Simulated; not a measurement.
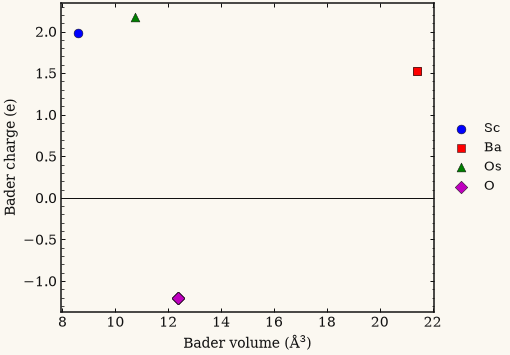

Bader charges of the atoms (positive: electrons lost), against the volumes of their basins.

Structure: Ba₂ScOsO₆, space group Fm-3m (No. 225), 10 atoms in the cell; a = 5.78 Å, b = 5.78 Å, c = 5.78 Å, α = 60.00°, β = 60.00°, γ = 60.00°.

Method: DFT with LDA, PAW plane waves, Ueff = 2.68 eV on Os d, spin-polarised, 5×5×5 k mesh, 420 eV cutoff, Fermi-Dirac smearing of 0.069 eV.

Q: What are the charges by element?

A: The Bader charges are Os +2.17 e, Sc +1.98 e, Ba +1.53 e and O −1.20 e. Summed over the cell, Ba gives up most (3.1 e) and O takes most (7.2 e).

Q: Which atoms take the most room?

A: Ba has the largest basins, 21.4 Å³ on average, and Sc the smallest, 8.6 Å³.

The structure was built from a prototype or by substitution, so it need not be a known phase. The atoms aren't at rest in this cell (largest force 0.3 eV/Å), so the relaxed material can differ. The cell is at −7 GPa in this functional. Spin-orbit coupling is left out, which matters for Os.

The run behind this (10 atoms in its input) took 87 s of wall time on 2 threads (processor not recorded). The program was a development build.
